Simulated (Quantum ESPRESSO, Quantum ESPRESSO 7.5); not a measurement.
# puckered SnSe, 1 layer, stepped through strain along the second axis

Aim: how the results for puckered SnSe, 1 layer change with strain along the second axis.

Program: Quantum ESPRESSO 7.5. Level of theory: plane-wave DFT, PBE, GBRV ultrasoft pseudopotentials. Results are calculated unless marked as measured.

**1. Starting point**

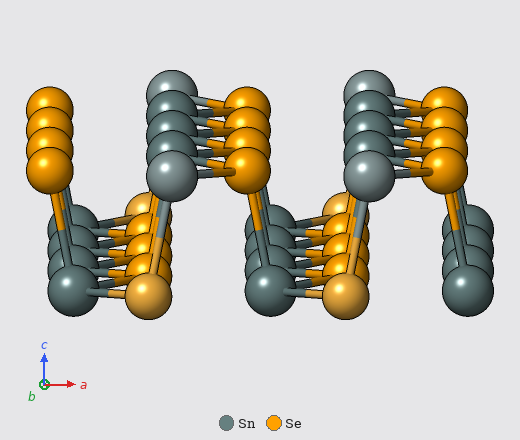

The cell as given, nearly edge on (tin teal, selenium orange). 2×3×1 cells are drawn. Some periodic images of atoms are drawn too.

The cell holds 4 atoms: 2 Sn and 2 Se. Cell: a = 4.400 Å, b = 4.290 Å, c = 17.794 Å, α = 90.0°, β = 90.0°, γ = 90.0°. It derives from SnSe. Vacuum lies along c.

Set-up: Cell and atoms are first relaxed; each strained cell is then held, the other axis too, and the atoms relax in it. A periodic run with 15 Å of vacuum in the starting cell gives the vacuum levels, and bands follow along a path.

Members -2, -1, 0, 1 and 2 took the same steps and show in the table alone.

**2. Variable-cell relaxation of the reference**

What the set-up leaves free in this member is relaxed.

ref.relax.in reads:

```
&control
  prefix = 'ref.relax'
  outdir = './out'
  pseudo_dir = './pseudo'
  nstep = 80
  forc_conv_thr = 0.0004
  calculation = 'vc-relax'
  etot_conv_thr = 1e-06
/
&system
  ibrav = 0
  nat = 4
  ntyp = 2
  ecutwfc = 50
  ecutrho = 250
  occupations = 'smearing'
  smearing = 'fd'
  degauss = 0.004
/
&electrons
  conv_thr = 1e-09
  mixing_beta = 0.4
  electron_maxstep = 120
  mixing_mode = 'plain'
/
&ions
/
&cell
  cell_dofree = '2Dxy'
  press_conv_thr = 0.3
/
ATOMIC_SPECIES
  Sn  118.7100  sn_pbe_v1.4.uspp.F.UPF
  Se  78.9710  se_pbe_v1.uspp.F.UPF
CELL_PARAMETERS angstrom
  4.40000000000000 0.00000000000000 0.00000000000000
  0.00000000000000 4.29000000000000 0.00000000000000
  0.00000000000000 0.00000000000000 17.79360000000000
ATOMIC_POSITIONS crystal
  Sn  0.060000000000 0.000000000000 0.421499865120
  Se  0.440000000000 0.500000000000 0.427119863322
  Se  0.940000000000 0.000000000000 0.572880136678
  Sn  0.560000000000 0.500000000000 0.578500134880
K_POINTS automatic
  8 8 1 0 0 0
```

Started as:

```console
> OMP_NUM_THREADS=1 mpirun -n 4 pw.x -nk 4 -in ref.relax.in > ref.relax.out
```

The program printed:

```text
Program PWSCF v.7.5 starts
[citation notice left out]

     Parallel version (MPI & OpenMP), running on       4 processor cores
     Number of MPI processes:                 4
     Threads/MPI process:                     1

     MPI processes distributed on     1 nodes
[...]
Current dimensions of program PWSCF are:
     Max number of different atomic species (ntypx) = 10
     Max number of k-points (npk) =  40000
     Max angular momentum in pseudopotentials (lmaxx) =  4
     Message from routine setup:
     using ibrav=0 with symmetry is DISCOURAGED, use correct ibrav instead

     K-points division:     npool     =       4
     Subspace diagonalization in iterative solution of the eigenvalue problem:
     a serial algorithm will be used

     G-vector sticks info
     --------------------
     sticks:   dense  smooth     PW     G-vecs:    dense   smooth      PW
     Sum        1337    1073    311               151245   108151   16847

     Using Slab Decomposition

     bravais-lattice index     =            0
     lattice parameter (alat)  =       8.3148  a.u.
     unit-cell volume          =    2266.5766 (a.u.)^3
     number of atoms/cell      =            4
     number of atomic types    =            2
     number of electrons       =        40.00
     number of Kohn-Sham states=           24
     kinetic-energy cutoff     =      50.0000  Ry
     charge density cutoff     =     250.0000  Ry
     scf convergence threshold =      1.0E-09
     mixing beta               =       0.4000
     number of iterations used =            8  plain     mixing
     energy convergence thresh.=      1.0E-06
     force convergence thresh. =      4.0E-04
     press convergence thresh. =      3.0E-01
     Exchange-correlation= SLA  PW   PBE  PBE
                           (   1   4   3   4   0   0   0)
     nstep                     =           80

     celldm(1)=   8.314795  celldm(2)=   0.000000  celldm(3)=   0.000000
     celldm(4)=   0.000000  celldm(5)=   0.000000  celldm(6)=   0.000000

     crystal axes: (cart. coord. in units of alat)
               a(1) = (   1.000000   0.000000   0.000000 )
               a(2) = (   0.000000   0.975000   0.000000 )
               a(3) = (   0.000000   0.000000   4.044000 )

     reciprocal axes: (cart. coord. in units 2 pi/alat)
               b(1) = (  1.000000  0.000000  0.000000 )
               b(2) = (  0.000000  1.025641  0.000000 )
               b(3) = (  0.000000  0.000000  0.247280 )

     PseudoPot. # 1 for Sn read from file:
     ./pseudo/sn_pbe_v1.4.uspp.F.UPF
     Pseudo is Ultrasoft + core correction, Zval = 14.0
     Generated by new atomic code, or converted to UPF format
     Using radial grid of  891 points,  6 beta functions with:
                l(1) =   0
                l(2) =   0
                l(3) =   1
                l(4) =   1
                l(5) =   2
                l(6) =   2
     Q(r) pseudized with  8 coefficients,  rinner =    1.350   1.350   1.350
                                                       1.350   1.350

     PseudoPot. # 2 for Se read from file:
     ./pseudo/se_pbe_v1.uspp.F.UPF
     Pseudo is Ultrasoft + core correction, Zval =  6.0
     Generated by new atomic code, or converted to UPF format
     Using radial grid of  877 points,  6 beta functions with:
                l(1) =   0
                l(2) =   0
                l(3) =   1
                l(4) =   1
                l(5) =   2
                l(6) =   2
     Q(r) pseudized with  8 coefficients,  rinner =    1.300   1.300   1.300
                                                       1.300   1.300

     atomic species   valence    mass     pseudopotential
     Sn               14.00   118.71000     Sn( 1.00)
     Se                6.00    78.97100     Se( 1.00)

      4 Sym. Ops. (no inversion) found ( 2 have fractional translation)

   Cartesian axes

     site n.     atom                  positions (alat units)
         1        Sn     tau(   1) = (   0.0600000   0.0000000   1.7045455  )
         2        Se     tau(   2) = (   0.4400000   0.4875000   1.7272727  )
         3        Se     tau(   3) = (   0.9400000   0.0000000   2.3167273  )
         4        Sn     tau(   4) = (   0.5600000   0.4875000   2.3394545  )

     number of k points=    25  Fermi-Dirac smearing, width (Ry)=  0.0040
                       cart. coord. in units 2pi/alat
        k(    1) = (   0.0000000   0.0000000   0.0000000), wk =   0.0312500
        k(    2) = (   0.0000000   0.1282051   0.0000000), wk =   0.0625000
        k(    3) = (   0.0000000   0.2564103   0.0000000), wk =   0.0625000
        k(    4) = (   0.0000000   0.3846154   0.0000000), wk =   0.0625000
        k(    5) = (   0.0000000  -0.5128205   0.0000000), wk =   0.0312500
        k(    6) = (   0.1250000   0.0000000   0.0000000), wk =   0.0625000
        k(    7) = (   0.1250000   0.1282051   0.0000000), wk =   0.1250000
        k(    8) = (   0.1250000   0.2564103   0.0000000), wk =   0.1250000
        k(    9) = (   0.1250000   0.3846154   0.0000000), wk =   0.1250000
        k(   10) = (   0.1250000  -0.5128205   0.0000000), wk =   0.0625000
[...]
k(   25) = (  -0.5000000  -0.5128205   0.0000000), wk =   0.0312500

     Dense  grid:   151245 G-vectors     FFT dimensions: (  48,  48, 180)

     Smooth grid:   108151 G-vectors     FFT dimensions: (  40,  40, 160)

     Estimated max dynamical RAM per process >     272.07 MB

     Estimated total dynamical RAM >     977.52 MB

     Check: negative core charge=   -0.000001

     Initial potential from superposition of free atoms

     starting charge      37.9998, renormalised to      40.0000

     negative rho (up, down):  3.232E-04 0.000E+00
     Starting wfcs are   26 randomized atomic wfcs

     total cpu time spent up to now is        2.6 secs

     per-process dynamical memory:   140.3 Mb

     Self-consistent Calculation

     iteration #  1     ecut=    50.00 Ry     beta= 0.40
     Davidson diagonalization with overlap
     ethr =  1.00E-02,  avg # of iterations =  3.2

     negative rho (up, down):  1.112E-04 0.000E+00

     total cpu time spent up to now is        7.1 secs

     total energy              =    -405.58614030 Ry
     estimated scf accuracy    <       1.25754436 Ry

     iteration #  2     ecut=    50.00 Ry     beta= 0.40
[...]
negative rho (up, down):  2.086E-04 0.000E+00

[...]
total energy              =    -405.77183583 Ry
     estimated scf accuracy    <       0.10556456 Ry

     iteration #  3     ecut=    50.00 Ry     beta= 0.40
[...]
NEW-OLD atomic charge density approx. for the potential
     New effective cutoffs (rho, wfc):  249.72   49.98

     Check: negative core charge=   -0.000001

     negative rho (up, down):  4.539E-04 0.000E+00

     total cpu time spent up to now is      139.3 secs

     per-process dynamical memory:   150.6 Mb

     Self-consistent Calculation

     iteration #  1     ecut=    50.00 Ry     beta= 0.40
     Davidson diagonalization with overlap
     ethr =  1.00E-06,  avg # of iterations = 10.0

     negative rho (up, down):  4.520E-04 0.000E+00

     total cpu time spent up to now is      151.4 secs

     total energy              =    -405.80305793 Ry
     estimated scf accuracy    <       0.00009464 Ry

[...]
iteration #  7     ecut=    50.00 Ry     beta= 0.40
[...]
negative rho (up, down):  4.562E-04 0.000E+00

[...]
End of self-consistent calculation

[...]
the Fermi energy is    -0.0814 ev

!    total energy              =    -405.80308089 Ry
     estimated scf accuracy    <          2.1E-10 Ry
     smearing contrib. (-TS)   =      -0.00000007 Ry
     internal energy E=F+TS    =    -405.80308083 Ry

     The total energy is F=E-TS. E is the sum of the following terms:
     one-electron contribution =    -988.86852539 Ry
     hartree contribution      =     506.87716452 Ry
     xc contribution           =    -145.30580865 Ry
     ewald contribution        =     221.49408870 Ry

     convergence has been achieved in   7 iterations

     negative rho (up, down):  4.562E-04 0.000E+00

     Forces acting on atoms (cartesian axes, Ry/au):

     atom    1 type  1   force =    -0.01810465    0.00000000   -0.00367481
     atom    2 type  2   force =     0.01810465    0.00000000   -0.00040461
     atom    3 type  2   force =     0.01810465    0.00000000    0.00040461
     atom    4 type  1   force =    -0.01810465   -0.00000000    0.00367481

     Total force =     0.036585     Total SCF correction =     0.000063

     Computing stress (Cartesian axis) and pressure

     negative rho (up, down):  4.562E-04 0.000E+00
          total   stress  (Ry/bohr**3)                   (kbar)     P=        1.66
   0.00003578   0.00000000   0.00000000            5.26        0.00        0.00
   0.00000000   0.00001385   0.00000000            0.00        2.04        0.00
   0.00000000   0.00000000  -0.00001585            0.00        0.00       -2.33

     Energy error            =      3.0E-03 Ry
     Gradient error          =      1.8E-02 Ry/Bohr
     Cell gradient error     =      5.3E+00 kbar

     number of scf cycles    =   3
     number of bfgs steps    =   2

     enthalpy           old  =    -405.8000582183 Ry
     enthalpy           new  =    -405.8030808926 Ry

     CASE: enthalpy          _new < enthalpy          _old

     new trust radius        =       0.0500567577 bohr
     new conv_thr            =       0.0000000005 Ry

     new unit-cell volume =   2288.65220 a.u.^3 (   339.14327 Ang^3 )
     density =      1.93580 g/cm^3

CELL_PARAMETERS (angstrom)
   4.426687321   0.000000000   0.000000000
   0.000000000   4.305667893   0.000000000
   0.000000000   0.000000000  17.793600000

ATOMIC_POSITIONS (crystal)
Sn               0.0467075137        0.0000000000        0.4207496252
Se               0.4532924863        0.5000000000        0.4270382651
Se               0.9532924863        0.0000000000        0.5729617349
Sn               0.5467075137        0.5000000000        0.5792503748

[...]
NEW-OLD atomic charge density approx. for the potential
     New effective cutoffs (rho, wfc):  249.69   49.98

     Check: negative core charge=   -0.000001

     negative rho (up, down):  4.617E-04 0.000E+00

     total cpu time spent up to now is      201.2 secs

     per-process dynamical memory:   150.6 Mb

[...]
!    total energy              =    -405.80610092 Ry
[...]
Total force =     0.021958     Total SCF correction =     0.000053
[...]
number of bfgs steps    =   3
[...]
new trust radius        =       0.0698209898 bohr
[...]
!    total energy              =    -405.80795921 Ry
[...]
Total force =     0.007448     Total SCF correction =     0.000068
[...]
number of bfgs steps    =   4
[...]
new trust radius        =       0.0246887458 bohr
[...]
!    total energy              =    -405.80823587 Ry
[...]
Total force =     0.004825     Total SCF correction =     0.000007
[...]
number of bfgs steps    =   5
[...]
new trust radius        =       0.0271659283 bohr
[...]
!    total energy              =    -405.80852806 Ry
[...]
Total force =     0.003647     Total SCF correction =     0.000029
[...]
number of bfgs steps    =   6
[...]
new trust radius        =       0.0407245603 bohr
[...]
!    total energy              =    -405.81008118 Ry
[...]
Total force =     0.002348     Total SCF correction =     0.000004
[...]
number of bfgs steps    =  18
[...]
new trust radius        =       0.0221672257 bohr
[...]
Self-consistent Calculation

     iteration #  1     ecut=    50.00 Ry     beta= 0.40
     Davidson diagonalization with overlap
     ethr =  1.00E-06,  avg # of iterations =  8.2

     negative rho (up, down):  3.929E-04 0.000E+00

     total cpu time spent up to now is     1195.6 secs

     total energy              =    -405.81009142 Ry
     estimated scf accuracy    <       0.00006735 Ry

[...]
iteration # 10     ecut=    50.00 Ry     beta= 0.40
[...]
negative rho (up, down):  3.933E-04 0.000E+00

[...]
End of self-consistent calculation

          k = 0.0000 0.0000 0.0000 ( 13503 PWs)   bands (ev):

   -21.6372 -21.6312 -21.6304 -21.6282 -21.6206 -21.6038 -21.6020 -21.6010
   -21.5879 -21.5862 -13.7306 -12.6877  -6.5292  -5.6205  -3.7942  -3.4948
    -3.3967  -2.2923  -2.2195  -0.9933   1.1550   3.2282   3.3371   3.9735

          k = 0.0000 0.1292 0.0000 ( 13508 PWs)   bands (ev):

   -21.6351 -21.6300 -21.6294 -21.6291 -21.6221 -21.6041 -21.6020 -21.5999
   -21.5889 -21.5866 -13.6599 -12.6734  -6.7815  -5.8923  -3.8110  -3.3842
    -3.1773  -2.2163  -1.8489  -1.0373   1.1862   3.1333   3.4114   3.4530

          k = 0.0000 0.2585 0.0000 ( 13522 PWs)   bands (ev):

   -21.6315 -21.6313 -21.6284 -21.6265 -21.6228 -21.6050 -21.6016 -21.5974
   -21.5917 -21.5874 -13.4614 -12.6590  -7.2721  -6.5274  -3.6464  -3.0487
    -2.7242  -2.0006  -1.1949  -1.1160   1.3550   1.8544   2.3678   3.0730

          k = 0.0000 0.3877 0.0000 ( 13578 PWs)   bands (ev):

   -21.6340 -21.6319 -21.6278 -21.6248 -21.6170 -21.6074 -21.6001 -21.5948
   -21.5943 -21.5889 -13.1810 -12.7162  -7.6101  -7.1745  -3.2619  -2.5615
    -2.4429  -1.8414  -1.2151  -0.3541   0.7262   1.5880   1.7504   2.0203

          k = 0.0000-0.5170 0.0000 ( 13582 PWs)   bands (ev):

   -21.6342 -21.6342 -21.6254 -21.6254 -21.6112 -21.6112 -21.5976 -21.5976
   -21.5913 -21.5913 -12.9011 -12.9011  -7.5816  -7.5816  -2.7773  -2.7773
    -2.0399  -2.0399  -0.6243  -0.6243   0.9474   0.9474   1.5673   1.5673

          k = 0.1274 0.0000 0.0000 ( 13525 PWs)   bands (ev):

   -21.6364 -21.6295 -21.6291 -21.6288 -21.6222 -21.6039 -21.6011 -21.6011
   -21.5882 -21.5873 -13.6627 -12.6774  -6.7968  -5.9072  -3.8147  -3.2817
    -3.2331  -2.1357  -1.8888  -1.0442   1.1823   3.1324   3.4190   3.4813

[...]
-21.6407 -21.6402 -21.6221 -21.6201 -21.6120 -21.6071 -2
[key lines of the parts left out:]
total energy              =    -405.81011188 Ry
the Fermi energy is     0.2299 ev
convergence has been achieved in  10 iterations
```

It took 27 min on 4 MPI ranks of Arm Neoverse V1, shared host; peak memory 1.1 GiB.

Relaxation path (22 of 25):

```csv
step,energy less that of the first step (eV),largest force (eV/Å),volume (Å³)
1,0.0000,0.7774,335.87
2,-0.0487,0.6253,336.92
3,-0.0898,0.4750,337.91
4,-0.1309,0.2829,339.14
6,-0.1600,0.0780,340.17
7,-0.1640,0.0657,339.32
8,-0.1698,0.0489,337.11
9,-0.1756,0.0863,333.53
10,-0.1784,0.1023,330.62
11,-0.1800,0.0933,329.21
12,-0.1818,0.0598,328.30
14,-0.1825,0.0246,328.77
15,-0.1829,0.0413,328.78
16,-0.1832,0.0533,328.49
17,-0.1837,0.0598,327.95
18,-0.1843,0.0546,327.36
19,-0.1851,0.0333,326.91
20,-0.1855,0.0160,327.02
22,-0.1858,0.0088,327.73
23,-0.1859,0.0068,327.81
24,-0.1859,0.0049,327.74
25,-0.1675,0.0048,327.74
```

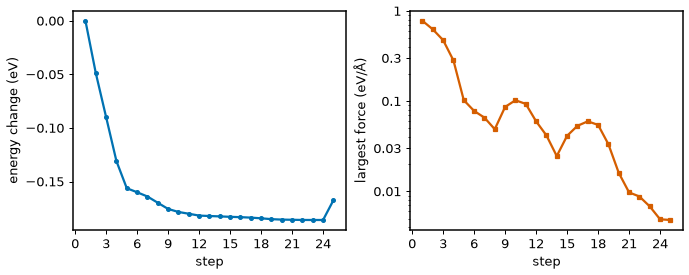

Energy and largest force along the relaxation.

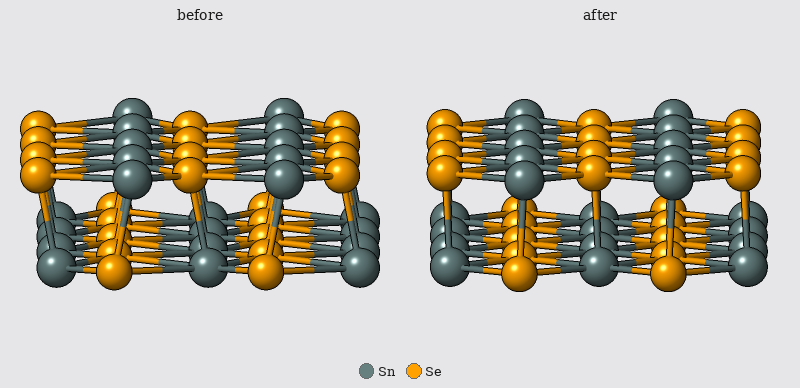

Before and after, at one scale.

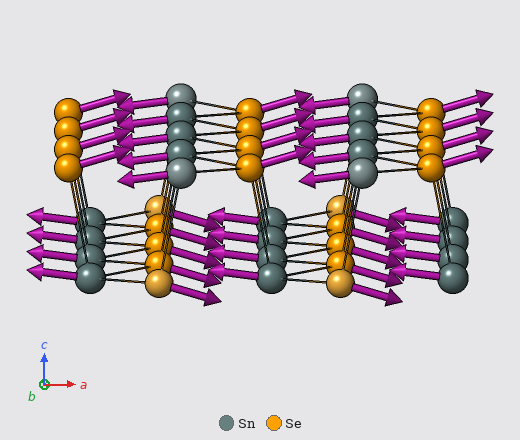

Displacements in the relaxation, exaggerated, measured against the changing cell; the longest in the cell stands for 0.20 Å. 2×3×1 cells are drawn. Some periodic images of atoms are drawn too.

```csv
cell as run,before,after,change
a (Å),4.400,4.320,-1.8 %
b (Å),4.290,4.263,-0.6 %
```

The atoms that moved most (Å, along periodic axes as changes of fractional coordinates times the final cell, across vacuum about the mean position):

```csv
atom,dx,dy,dz,length
Se2,0.187,0.000,-0.056,0.195
Se3,0.187,0.000,0.056,0.195
Sn1,-0.187,0.000,0.025,0.189
Sn4,-0.187,0.000,-0.025,0.189
```

 The last row is no step: it is a fresh SCF in the final cell with a new plane-wave basis, +18 meV from the row before, a sign that the cell is biased by the basis (Pulay stress).

Numbers from this step:

```
free energy  : -5521.3098 eV
Fermi energy : 0.2123 eV
```

(Part 1 of 6 ends here.)

[Logs are printed without paths, hosts, clocks, repeated set-up lines and the standing remarks that a program may print on its own settings, such as how far it seeks lower states.]

[Hosts, paths, dates, database ids (printed as entryN), source tags and the programs' standing remarks are cut or masked in the printed files.]

[Maps of the electrostatic potential energy from the unnamed code leave out the sawtooth potential of an applied field or a dipole correction, so their vacuum need not be flat; planar profiles and work functions include it.]
